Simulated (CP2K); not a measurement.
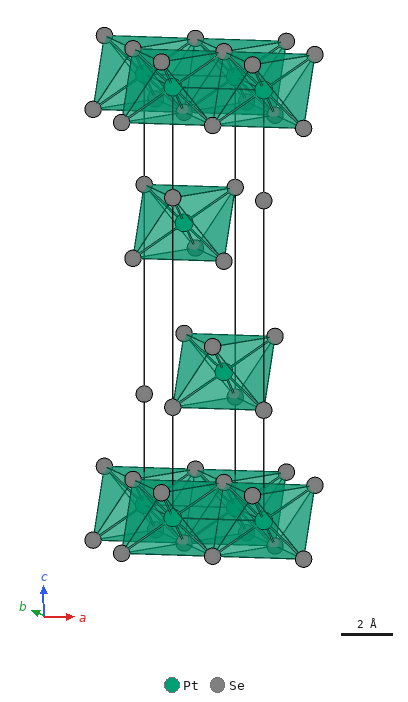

*The structure as given in the input (polyhedral view of the cell 3 times as large as that of the calculation, set on its symmetry axes, seen slightly off an axis; polyhedra are completed across the faces of the cell). An atom can appear more than once, as a periodic image.*

Run report: PtSe2, single-point calculation

- system: PtSe2 (R-3m, 3 atoms in the cell)
- method: with the settings of its input (CP2K 2026.2)

The structure was built on a prototype by a generator. Some settings of this run were made unusual or wrong on purpose. The geometry comes from this level: r2scan-rvv10.

**The program's output**
```
xef4a7

 CP2K| version string:                                       CP2K version 2026.2
 CP2K|            -lib tblite libvori libbqb
 CP2K| Input file name                                                   run.inp

 GLOBAL| Force Environment number                                              1
 GLOBAL| Cholesky decomposition library                                ScaLAPACK
 GLOBAL| Direct generalized diagonalization requested                          F
 GLOBAL| Matrix multiplication library                                 ScaLAPACK

 GENERATE|  Preliminary Number of Bonds generated:                             0
 GENERATE|  Achieved consistency in connectivity generation.

 *******************************************************************************
 *******************************************************************************
 **                                                                           **
 **     #####                         ##              ##                      **
 **    ##   ##            ##          ##              ##                      **
 **   ##     ##                       ##            ######                    **
 **   ##     ##  ##   ##  ##   #####  ##  ##   ####   ##    #####    #####    **
 **   ##     ##  ##   ##  ##  ##      ## ##   ##      ##   ##   ##  ##   ##   **
 **   ##  ## ##  ##   ##  ##  ##      ####     ###    ##   ######   ######    **
 **    ##  ###   ##   ##  ##  ##      ## ##      ##   ##   ##       ##        **
 **     #######   #####   ##   #####  ##  ##  ####    ##    #####   ##        **
 **           ##                                                    ##        **
 **                                                                           **
 **                                                ... make the atoms dance   **
 **                                                                           **
 **                      J. Chem. Phys. 152, 194103 (2020)                    **
 **                                                                           **
 *******************************************************************************

 *** available. The full set of unoccupied MOs will be used. Use           ***
 *** 'ADDED_MOS -1' to always use all available MOs and to get rid of this ***
 *** warning.                                                              ***

 TOTAL NUMBERS AND MAXIMUM NUMBERS

  Total number of            - Atomic kinds:                                   2
                             - Atoms:                                          3
                             - Shell sets:                                     3
                             - Shells:                                         8
                             - Primitive Cartesian functions:                 14
                             - Cartesian basis functions:                     19
                             - Spherical basis functions:                     18

  Maximum angular momentum of- Orbital basis functions:                        2
                             - Local part of the GTH pseudopotential:          2
                             - Non-local part of the GTH pseudopotential:      5

 SCF PARAMETERS         Density guess:                                    ATOMIC
                        --------------------------------------------------------
                        max_scf:                                              80
                        max_scf_history:                                       0
                        max_diis:                                              4
                        --------------------------------------------------------
                        eps_scf:                                        1.00E-06
                        eps_scf_history:                                0.00E+00
                        eps_diis:                                       1.00E-01
                        eps_eigval:                                     1.00E-05
                        --------------------------------------------------------
                        level_shift [a.u.]:                             0.000000
                        added MOs                                         3    0
                        --------------------------------------------------------
                        Mixing method:                            BROYDEN_MIXING
                                                charge density mixing in g-space
                        --------------------------------------------------------
                        Smear method:                                FERMI_DIRAC
                        Electronic temperature [K]:                        232.0
                        Electronic temperature [a.u.]:                  7.35E-04
                        Accuracy threshold:                             1.00E-10
                        --------------------------------------------------------
                        No outer SCF

 Extrapolation method: initial_guess

 Number of electrons:                                                         30
 Number of occupied orbitals:                                                 15
 Number of molecular orbitals:                                                18

 Number of orbital functions:                                                 18
 Number of independent orbital functions:                                     18

 SCF WAVEFUNCTION OPTIMIZATION

  ------------------------------------------------------------------------------
     1 NoMix/Diag. 0.30E+00    0.2     0.53072354      -139.4108383691 -1.39E+02
     2 Broy./Diag. 0.30E+00    0.3     0.22905596      -140.4440415844 -1.03E+00
     3 Broy./Diag. 0.30E+00    0.3     0.04714161      -139.2096275544  1.23E+00
     4 Broy./Diag. 0.30E+00    0.3     0.01952620      -139.0400161636  1.70E-01
     5 Broy./Diag. 0.30E+00    0.3     0.00238458      -139.0264629325  1.36E-02
     6 Broy./Diag. 0.30E+00    0.3     0.00197734      -139.0481000701 -2.16E-02
     7 Broy./Diag. 0.30E+00    0.3     0.00021973      -139.0417462621  6.35E-03
     8 Broy./Diag. 0.30E+00    0.3     0.00005512      -139.0389410696  2.81E-03
     9 Broy./Diag. 0.30E+00    0.3     0.00000426      -139.0386830162  2.58E-04
    10 Broy./Diag. 0.30E+00    0.3     0.00000611      -139.0385742323  1.09E-04
    11 Broy./Diag. 0.30E+00    0.3     0.00000021      -139.0385721323  2.10E-06

  *** SCF run converged in    11 steps ***

  Electronic density on regular grids:        -29.9984555713        0.0015444287
  Core density on regular grids:               29.9999999977       -0.0000000023
  Total charge density on r-space grids:        0.0015444264
  Total charge density g-space grids:           0.0015444264

  Overlap energy of the core charge distribution:               0.00000000437213
  Self energy of the core charge distribution:               -222.62257214343231
  Core Hamiltonian energy:                                     50.78858591585581
  Hartree energy:                                              48.92148638031905
  Exchange-correlation energy:                                -16.12607228937617
  Electronic entropic energy:                                  -0.00000000000522
  Fermi energy:                                                 0.27573833412193

  Total energy:                                              -139.03857213226672
  Total energy (extrapolated to T->0):                       -139.03857213226411

 KPOINTS| Band Structure Calculation
 KPOINTS| Number of k-point sets                                              11
 KPOINTS| Number of added MOs/bands                                            6
 KPOINTS| Number of k-points in set    1                                       1
 KPOINTS| In units of b-vector [2pi/Bohr]
 KPOINTS| Special point     1 not specifi     0.000000     0.000000     0.000000
 KPOINTS| Time for k-point line                                            0.001
 KPOINTS| Number of k-points in set    2                                       1
 KPOINTS| In units of b-vector [2pi/Bohr]
 KPOINTS| Special point     1 not specifi     0.500000     0.500000     0.500000
 KPOINTS| Time for k-point line                                            0.001
 KPOINTS| Number of k-points in set    3                                       1
 KPOINTS| In units of b-vector [2pi/Bohr]
 KPOINTS| Special point     1 not specifi     0.810522     0.189478     0.500000
 KPOINTS| Time for k-point line                                            0.001
 KPOINTS| Number of k-points in set    4                                       1
 KPOINTS| In units of b-vector [2pi/Bohr]
 KPOINTS| Special point     1 not specifi     0.500000    -0.189478     0.189478
 KPOINTS| Time for k-point line                                            0.001
 KPOINTS| Number of k-points in set    5                                       1
 KPOINTS| In units of b-vector [2pi/Bohr]
 KPOINTS| Special point     1 not specifi     0.500000     0.000000     0.000000
 KPOINTS| Time for k-point line                                            0.001
 KPOINTS| Number of k-points in set    6                                       1
 KPOINTS| In units of b-vector [2pi/Bohr]
 KPOINTS| Special point     1 not specifi     0.344739    -0.344739     0.000000
 KPOINTS| Time for k-point line                                            0.001
 KPOINTS| Number of k-points in set    7                                       1
 KPOINTS| In units of b-vector [2pi/Bohr]
 KPOINTS| Special point     1 not specifi     0.655261     0.000000     0.344739
 KPOINTS| Time for k-point line                                            0.001
 KPOINTS| Number of k-points in set    8                                       1
 KPOINTS| In units of b-vector [2pi/Bohr]
 KPOINTS| Special point     1 not specifi     0.500000     0.000000     0.500000
 KPOINTS| Time for k-point line                                            0.001
 KPOINTS| Number of k-points in set    9                                       1
 KPOINTS| In units of b-vector [2pi/Bohr]
 KPOINTS| Special point     1 not specifi    -0.046875     0.005208     0.041667
 KPOINTS| Time for k-point line                                            0.001
 KPOINTS| Number of k-points in set   10                                       1
 KPOINTS| In units of b-vector [2pi/Bohr]
 KPOINTS| Special point     1 not specifi     0.229167     0.229167     0.486979
 KPOINTS| Time for k-point line                                            0.001
 KPOINTS| Number of k-points in set   11                                       1
 KPOINTS| In units of b-vector [2pi/Bohr]
 KPOINTS| Special point     1 not specifi     0.250000     0.250000    -0.500000
 KPOINTS| Time for k-point line                                            0.001

 ENERGY| Total FORCE_EVAL ( QS ) energy [hartree]           -139.038575022798597

 FORCES| Atomic forces [hartree/bohr]
 FORCES|   Atom     x               y               z               |f|
 FORCES|      1 -1.14920190E-07 -7.28885704E-08 -1.56304678E-07   2.07245136E-07
 FORCES|      2 -4.17419443E-02 -1.31507189E-02 -8.09538396E-03   4.45069271E-02
 FORCES|      3  4.17420367E-02  1.31507850E-02  8.09553797E-03   4.45070614E-02
 FORCES| Sum    -2.24714964E-08 -6.75047519E-09 -2.28978039E-09
 FORCES| Total atomic force                                       2.35749902E-08

 STRESS| Analytical stress tensor [bar]
 STRESS|                        x                   y                   z
 STRESS|      x        5.62068576944E+05   1.31981455647E+05   8.12469810245E+04
 STRESS|      y        1.31981455647E+05   1.84726770122E+05   2.55975402435E+04
 STRESS|      z        8.12469810245E+04   2.55975402435E+04   1.58906758674E+05
 STRESS| 1/3 Trace                                             3.01900701913E+05
 STRESS| Determinant                                           1.26924228425E+16

 STRESS| Eigenvectors and eigenvalues of the analytical stress tensor [bar]
 STRESS|                        1                   2                   3
 STRESS| Eigenvalues   1.43145915030E+05   1.43149433694E+05   6.19406757016E+05
 STRESS|      x          -0.262290698104     -0.227148319111      0.937873781920
 STRESS|      y           0.946928561616      0.126568254458      0.295477200745
 STRESS|      z          -0.185822196965      0.965600392548      0.181895555270
```

This output came from the following input.

**Input file**
```
&GLOBAL
 PROJECT run
 RUN_TYPE ENERGY_FORCE
 PRINT_LEVEL LOW
&END GLOBAL
&FORCE_EVAL
 METHOD QS
 STRESS_TENSOR ANALYTICAL
 &DFT
  BASIS_SET_FILE_NAME BASIS_MOLOPT
  POTENTIAL_FILE_NAME GTH_POTENTIALS
  &QS
   EXTRAPOLATION USE_GUESS
  &END QS
  &MGRID
   CUTOFF 30
   REL_CUTOFF 50
  &END MGRID
  &XC
   &XC_FUNCTIONAL PBE
   &END XC_FUNCTIONAL
  &END XC
  &KPOINTS
   SCHEME MONKHORST-PACK 5 5 5
   SYMMETRY F
   FULL_GRID F
  &END KPOINTS
  &SCF
   ADDED_MOS 9
   EPS_SCF 1e-6
   MAX_SCF 80
   &DIAGONALIZATION
   &END DIAGONALIZATION
   &MIXING
    METHOD BROYDEN_MIXING
    ALPHA 0.3
   &END MIXING
   &SMEAR
    METHOD FERMI_DIRAC
    ELECTRONIC_TEMPERATURE [K] 232
   &END SMEAR
   &PRINT
    &ITERATION_INFO
    &END ITERATION_INFO
   &END PRINT
  &END SCF
  &PRINT
   &BAND_STRUCTURE
    FILE_NAME bands.bs
    ADDED_MOS 6
    &KPOINT_SET
     UNITS B_VECTOR
     SPECIAL_POINT 0.00000000 0.00000000 0.00000000
     NPOINTS 0
    &END KPOINT_SET
    &KPOINT_SET
     UNITS B_VECTOR
     SPECIAL_POINT 0.50000000 0.50000000 0.50000000
     NPOINTS 0
    &END KPOINT_SET
    &KPOINT_SET
     UNITS B_VECTOR
     SPECIAL_POINT 0.81052161 0.18947839 0.50000000
     NPOINTS 0
    &END KPOINT_SET
    &KPOINT_SET
     UNITS B_VECTOR
     SPECIAL_POINT 0.50000000 -0.18947839 0.18947839
     NPOINTS 0
    &END KPOINT_SET
    &KPOINT_SET
     UNITS B_VECTOR
     SPECIAL_POINT 0.50000000 0.00000000 0.00000000
     NPOINTS 0
    &END KPOINT_SET
    &KPOINT_SET
     UNITS B_VECTOR
     SPECIAL_POINT 0.34473920 -0.34473920 0.00000000
     NPOINTS 0
    &END KPOINT_SET
    &KPOINT_SET
     UNITS B_VECTOR
     SPECIAL_POINT 0.65526080 0.00000000 0.34473920
     NPOINTS 0
    &END KPOINT_SET
    &KPOINT_SET
     UNITS B_VECTOR
     SPECIAL_POINT 0.50000000 0.00000000 0.50000000
     NPOINTS 0
    &END KPOINT_SET
    &KPOINT_SET
     UNITS B_VECTOR
     SPECIAL_POINT -0.04687500 0.00520800 0.04166700
     NPOINTS 0
    &END KPOINT_SET
    &KPOINT_SET
     UNITS B_VECTOR
     SPECIAL_POINT 0.22916700 0.22916700 0.48697900
     NPOINTS 0
    &END KPOINT_SET
    &KPOINT_SET
     UNITS B_VECTOR
     SPECIAL_POINT 0.25000000 0.25000000 -0.50000000
     NPOINTS 0
    &END KPOINT_SET
   &END BAND_STRUCTURE
  &END PRINT
 &END DFT
 &SUBSYS
  &CELL
   A 6.14230897 0.00000000 0.00000000
   B 5.03307961 3.52080519 0.00000000
   C 5.03307961 1.58567129 3.14351964
  &END CELL
  &COORD
   SCALED
   Pt -0.00000000 -0.00000000 -0.00000000
   Se 0.25678122 0.25678122 0.25678122
   Se 0.74321878 0.74321878 0.74321878
  &END COORD
  &KIND Pt
   BASIS_SET SZV-MOLOPT-SR-GTH
   POTENTIAL GTH-PBE
  &END KIND
  &KIND Se
   BASIS_SET SZV-MOLOPT-SR-GTH
   POTENTIAL GTH-PBE
  &END KIND
 &END SUBSYS
 &PRINT
  &STRESS_TENSOR
  &END STRESS_TENSOR
  &FORCES
  &END FORCES
 &END PRINT
&END FORCE_EVAL
```

Launch command:
```bash
cp2k.psmp -i run.inp
```

**Outcome**

| quantity | value |
| --- | --- |
| outcome | converged |
| space group (tolerance 0.01 Å) | R-3m (166) |
| electrons treated | 30 |
| free energy | −3783.4323 eV |
| band gap | 0.38 eV |
| pressure | 30.19 GPa |
| largest force (length of the vector) | 2.289 eV/Å |
| hardware | 2 threads of Arm Neoverse V2, 24 GiB of memory available, shared host |
| wall time | 4 s (CPU time 7.5 s) |
| peak memory | 0.16 GiB |

**Diagnosis**

Some settings of this run were drawn to be unusual or wrong. It converged; results that depend on the unusual settings are not reference values.
